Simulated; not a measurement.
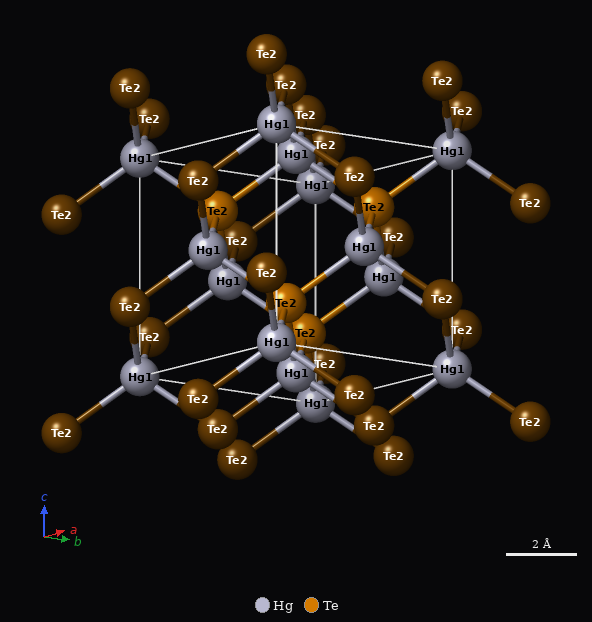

The input geometry of run 1 (ball-and-stick view of the cell 4 times as large as that of the calculation, set on its symmetry axes, seen at an oblique angle; neighbours outside the cell are drawn fainter; atoms are numbered from 1 in the order of the input). Near neighbours in the crystal (not all of them lie inside the picture): Hg has 4 Te at 2.76 Å; Te has 4 Hg at 2.76 Å.

## Mending a single-point calculation on HgTe

System: HgTe (F-43m, 2 atoms in the cell).
Method of run 1: DFT, PBE, all-electron LAPW.

Text and figures count atoms from 1; the logs count them from 0 in places.

**Input, run 1**
```yaml
crystal:
  lattice:
    - [0.0, 3.1871230232, 3.1871230232]
    - [3.1871230232, 0.0, 3.1871230232]
    - [3.1871230232, 3.1871230232, 0.0]
  atoms:
    - { symbol: Xx, position: [0.0, 0.0, 0.0] }
    - { symbol: Te, position: [0.25, 0.25, 0.25] }
kpoints:
  mp_grid: { grid: [11, 11, 11] }
scf:
  occupations: { method: fermi_dirac, width: 0.05 }
  max_iter: 60
hamiltonian:
  xc: pbe
  pseudopotentials: { kind: all_electron, lapw: { basis_error: 0.001 } }
output:
  forces: true
  stress: true
  eigenvalues: true
  populations: true
```

Command:
```bash
dft run input.yaml --threads 1 --pin off --max-ram 2048MiB --backend cpu --events-out ev --progress --plain --runs-dir out
```

Hardware: 1 thread of Arm Neoverse V2, 112 GiB of memory available, shared host.

**Output (run 1)**
```
Error: YAML parse error: error: line 7 column 17: `Xx` is not an element symbol (H … Og, case-exact)
 --> <input>:7:17
  |
5 |     - [3.1871230232, 3.1871230232, 0.0]
6 |   atoms:
7 |     - { symbol: Xx, position: [0.0, 0.0, 0.0] }
  |                 ^ `Xx` is not an element symbol (H … Og, case-exact)
8 |     - { symbol: Te, position: [0.25, 0.25, 0.25] }
9 | kpoints:
  |
```

What went wrong, and how is the input to be mended?

This input holds a deliberate fault: an unknown element (`crystal.atoms[0].symbol`). The program refused the input: “YAML parse error: error: line 7 column 17: `Xx` is not an element symbol (H … Og, case-exact) --> <input>:7:17 | 5 | - [3.1871230232, 3.1871230232, 0.0] 6 | atoms: 7 | - { symbol: Xx, position: [0.0, 0.0, 0.0] } | ^ `Xx` is not an element symbol (H … Og, case-exact) 8 | - { symbol: Te, position: [0.25, 0.25, 0.25] } 9 …”

A run of the same system that converges differs from this input as follows (lines with − go, lines with + come):
```diff
-    - { symbol: Xx, position: [0.0, 0.0, 0.0] }
+    - { symbol: Hg, position: [0.0, 0.0, 0.0] }
-  max_iter: 60
```

**Output, shortened to warnings, some set-up lines, iterations and results (run 2)**
```
Basis set: ecut = 267.49683793160966 eV, 645 PW (Γ), exchange–correlation at level 2
Symmetry: 24 space group operations
k-points: 56 of 1331 (time reversal used)
Initial density: superposition of atomic densities (chi_scale 0.1, normalization cell, long waves kept (reshape's long-wave potential 0.00 eV rms))
[...]
SCF iter   1: F=—  HF=-718714.629768 eV  |F-HF|=—  |Δ(HF+E_count)|=         —  Δρ=1.92e-2  dr2=4.22e-1  ethr=6.19e-4  ⟨swp⟩=2.2  Hψ=14333  notcnv=0
SCF iter   2: F=—  HF=-718714.447100 eV  |F-HF|=—  |Δ(HF+E_count)|=   1.83e-1  Δρ=6.17e-3  dr2=2.86e-2  ethr=4.19e-5  ⟨swp⟩=2.0  Hψ=11811  notcnv=0
SCF iter   3: F=—  HF=-718714.411926 eV  |F-HF|=—  |Δ(HF+E_count)|=   3.52e-2  Δρ=3.77e-3  dr2=7.21e-3  ethr=4.19e-5  ⟨swp⟩=2.0  Hψ=7030  notcnv=0
SCF iter   4: F=—  HF=-718714.412186 eV  |F-HF|=—  |Δ(HF+E_count)|=         —  Δρ=9.56e-4  dr2=4.55e-4  ethr=1.06e-5  ⟨swp⟩=2.0  Hψ=6667  notcnv=0
SCF iter   5: F=—  HF=-718714.412257 eV  |F-HF|=—  |Δ(HF+E_count)|=   7.13e-5  Δρ=1.35e-4  dr2=7.44e-6  ethr=6.70e-7  ⟨swp⟩=2.4  Hψ=6692  notcnv=0
SCF iter   6: F=—  HF=-718714.412268 eV  |F-HF|=—  |Δ(HF+E_count)|=   1.14e-5  Δρ=2.71e-5  dr2=4.57e-7  ethr=1.09e-8  ⟨swp⟩=3.0  Hψ=6844  notcnv=0
SCF iter   7: F=-718714.412269 eV  HF=-718714.412269 eV  |F-HF|=8.52e-8  |Δ(HF+E_count)|=   9.46e-7  Δρ=7.49e-6  dr2=3.01e-8  ethr=6.72e-10  ⟨swp⟩=3.0  Hψ=7000  notcnv=0
SCF 1 converged in 7 iterations: F = -718714.412269 eV  dr2 = 3.01e-8
SCF converged after 7 iterations
Free energy (F): -718714.412269 eV
Harris-Foulkes:  -718714.412269 eV  (|F-HF|=8.52e-8)
Internal energy: -718714.411973 eV  (E = F + TS)
E sigma→0 (E₀):  -718714.412121 eV
Entropy (-TS):   -0.000296 eV (-0.148 meV/atom)
Fermi energy:    11.708198 eV
--- Per-component energies (eV) ---
  E_band       = -6033.940387
  E_kinetic    = 805991.671391
  E_xc         = -14928.042615
  E_electrostatic = -1509778.040749  (all electrons and nuclei)
  E_smearing   = -0.000296  (= −TS)
  E_closure    = 0.000000  (closes the sum)
  E_atoms      = -718710.908198  (free atoms, spherical and without spin; not in F)
  Σ components = -718714.412269   (vs F -718714.412269, Δ=0.00e0)
  Basis errors (estimates in eV, not in F): energy 4.4e-4 per atom: plane waves 4.0e-4 (2.3e-4 summed), levels above the bands 9.2e-84, relativity 5.2e-8, radial functions 3.5e-5, core shells 1.8e-8; eigenvalues (radial functions only) 9.3e-7; not estimated: angular momenta, meshes, grids; target …
--- Forces (eV/Å), atoms counted from 1 ---
  atom   1  Hg    -0.00000000     0.00000000     0.00000000
  atom   2  Te     0.00000000    -0.00000000     0.00000000
  max |Σ_I F_I| component: 1.39e-17 eV/Å
--- Stress (GPa, compression-positive) ---
        6.062913       0.000000      -0.000000
        0.000000       6.062913       0.000000
       -0.000000       0.000000       6.062913
  P = ⅓ Tr σ = 6.0629 GPa (60.629 kbar)
--- Löwdin populations: 2 sites ---
  site symbol       q [e]
     0     Hg     78.9900
     1     Te     52.7635
  spilling = 0.001867 (of n_electrons = 132.000000)
```

**The two runs side by side**

| quantity | run 1 | run 2 |
| --- | --- | --- |
| outcome | refused | converged |
| free energy per atom (eV) | – | −359357.2061 |
| pressure (GPa) | – | 6.06 |
| volume per atom (Å³) | – | 32.37 |
| largest force (eV/Å) | – | 0.000 |
| SCF iterations | – | 7 |
| irreducible k-points | – | 56 |
| plane waves at Γ | – | 645 |

Notes on run 2: Spin–orbit coupling is left out, which matters for Hg. The cell is under a pressure of 6.1 GPa at this level, so it is not at its volume of zero pressure.
